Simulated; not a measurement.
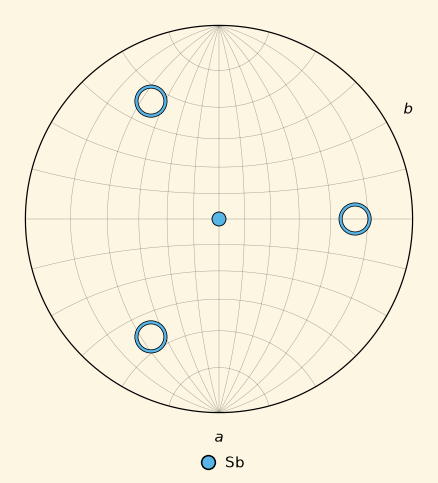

Crystal: GaSb, the end point of a relaxation with the program, DFT PBE, scalar-relativistic, plane waves, PAW; the starting structure was generated, so it need not be a known form of this composition. Directions from one gallium atom at (1/3, 2/3, 0) to its bonded neighbours, in stereographic projection down c (filled: above the plane of the page or in it, open: below). All values are computed from the atomic coordinates in the standard setting (tolerance 0.002 Å).

Neighbours are counted up to 3.18 Å for Sb.

```
CELL_PARAMETERS angstrom
4.37862 0.00000 0.00000
-2.18931 3.79200 0.00000
0.00000 0.00000 7.21986
ATOMIC_POSITIONS crystal
Ga 0.33333 0.66667 0.00048
Sb 0.33333 0.66667 0.37452
Ga 0.66667 0.33333 0.50048
Sb 0.66667 0.33333 0.87452
```

### How many neighbours are there, and at what angles?

4: 3 Sb at 2.69 Å, 1 Sb at 2.70 Å. Angles between bonds: 109° (3×), 110° (3×).

### What is the site's symmetry in the crystal?

Point group 3m (C3v), order 6: one threefold axis, three mirror planes. In P6₃mc (No. 186) this is Wyckoff position 2b.

Time and hardware: the PBE cell relaxation behind this (4 atoms in its input) took 80 s (wall time) on one thread of Arm Neoverse V1, with a peak memory of 0.51 GiB. The host was shared, so the time is rough. The program was a development build.
